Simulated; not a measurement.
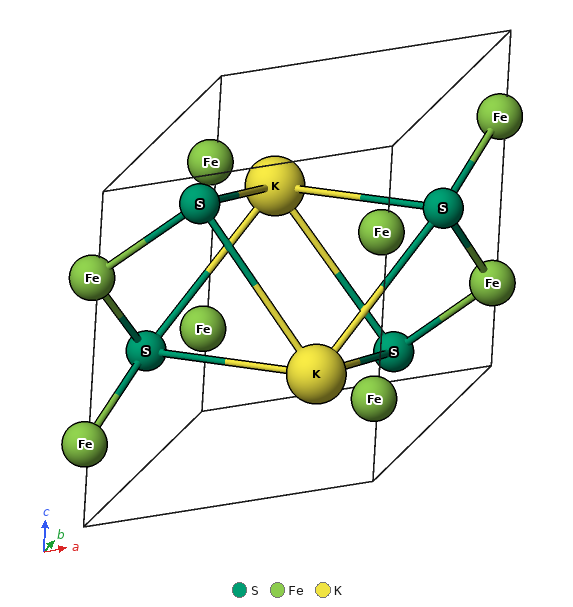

Ball-and-stick representation of a periodic structure, projected slightly off an axis. One simulation cell is framed, with atoms on its boundary repeated.

```cif
data_structure
_symmetry_space_group_name_H-M 'P 1'
_symmetry_Int_Tables_number 1
_cell_length_a 6.7353
_cell_length_b 6.6006
_cell_length_c 5.3568
_cell_angle_alpha 78.255
_cell_angle_beta 77.486
_cell_angle_gamma 116.090
_cell_volume 196.30
loop_
_atom_site_label
_atom_site_type_symbol
_atom_site_fract_x
_atom_site_fract_y
_atom_site_fract_z
_atom_site_occupancy
S1 S 0.30377 0.09125 0.89120 1
S2 S 0.92098 0.69050 0.58709 1
S3 S 0.68936 0.91601 0.11306 1
S4 S 0.06841 0.29336 0.41483 1
Fe1 Fe 0.97791 0.00283 0.74505 1
Fe2 Fe 0.99759 0.97262 0.25619 1
K1 K 0.34946 0.63959 0.74873 1
K2 K 0.64308 0.35350 0.24651 1
```

Method: DFT, PAW plane waves, r2SCAN; 500 eV cutoff, k-point mesh 3×3×4, Fermi-Dirac smearing of 0.029 eV, collinear spins.

Q: Predict the magnetic state of this cell.

A: In the lowest state found: antiferromagnetic (within this cell). Site moments: 1 Fe +3.1 μB and 1 Fe −3.1 μB. The net spin moment of the whole cell is 0.0 μB.

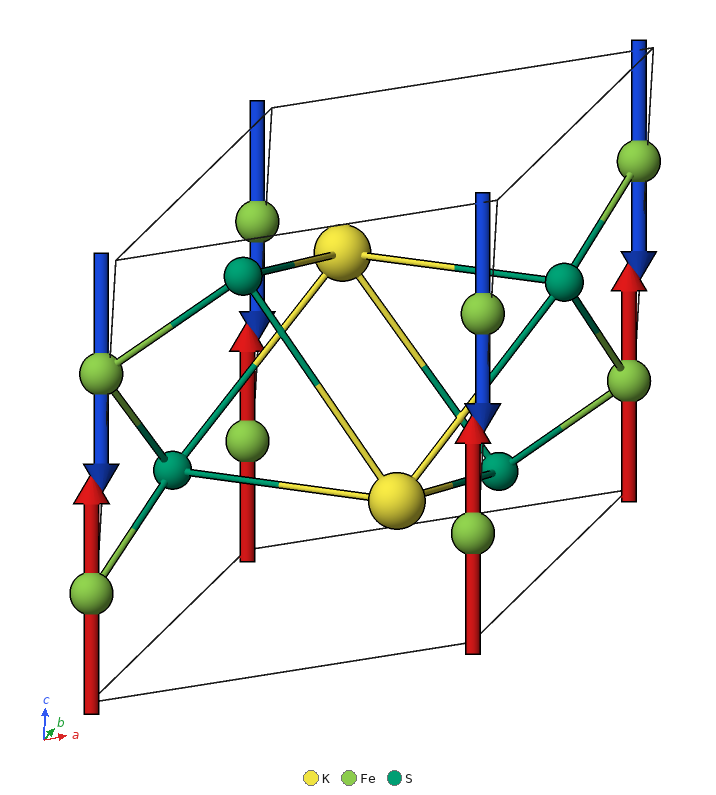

Arrows are the site magnetic moments above 0.25 μB (those induced on non-metal atoms are left out); longer means larger, and red and blue are up and down (without spin-orbit coupling the axis itself is arbitrary).

Shown is a known structure type with the cell strained and the atoms shaken on purpose, as it stood before any relaxation. It went into a calculation with the program.

The run behind this (8 atoms in its input) needed 69 s (wall time) on one thread (processor not recorded). The program was a development build.
